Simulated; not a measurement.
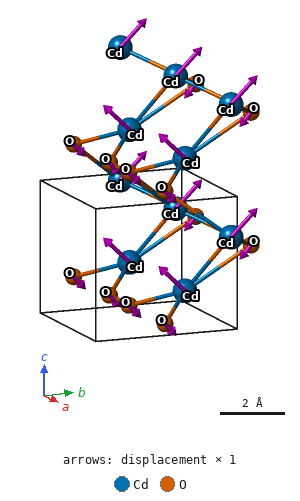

This is a relaxation of a crystal of CdO₂ (a generated structure, set up in Pmn2_1) (coarse preliminary run). The starting structure is drawn; purple arrows show the displacements (the part carried along by the change of the cell is left out), at their true length.

The picture is a ball-and-stick view of the cell of the calculation, repeated 2 × 1 × 2 with one cell outlined, seen slightly off an axis.

The calculation used an electronic-structure code, DFT PBE, scalar-relativistic, plane waves, PAW. Set-up: plane-wave cutoff 420 eV; k-point mesh 4 × 4 × 4; occupations gaussian; smearing width 0.1 eV; no spin polarisation; cell and atoms relaxed; force threshold 0.04 eV/Å; at most 70 steps.

Question: Describe the change and its energy.

Answer: The largest moves relative to the cell, 1.26 Å, are those of Cd atoms. By element the largest moves are Cd 1.26 Å, O 0.60 Å. The drawn cell changes as follows: a 4.588 → 4.126 Å (−10.1 %), b 4.823 → 4.916 Å (+1.9 %), c 4.281 → 3.803 Å (−11.2 %); the volume changes by −18.6 %. Near-neighbour distances that change, for instance: Cd–O 4.125 → 2.309 Å, Cd–O 3.355 → 2.571 Å, Cd–O 2.080 → 2.309 Å, O–O 1.612 → 1.506 Å. Among the angles between lasting bonds that change: O–Cd–O 151.3° → 99.6°, O–Cd–O 115.3° → 80.4°, O–Cd–O 91.3° → 69.1°. The space group (tolerance 0.01 Å) goes from Pmn2_1 (No. 31) to Immm (No. 71). Over 18 accepted moves (20 points after the start) the energy falls by 622 meV per atom. Largest force component: 2.2 eV/Å at the start, 0.0015 eV/Å at the end. Pressure: −0.24 GPa at the start and 0.05 GPa at the end. At 2 points the geometry stayed and the basis and grid were re-selected for the new cell (energy shift of 3.6 meV per atom at most each time).

The PBE cell relaxation behind this (6 atoms in its input) took 4.5 min on one thread of AMD EPYC (Zen 3), with a peak memory of 0.4 GiB. Command: `dft run input.yaml --threads 1 --pin off --max-ram 2560MiB --backend cpu --events-out ev --progress --plain --runs-dir out`. The host was shared, and the program was a development build.
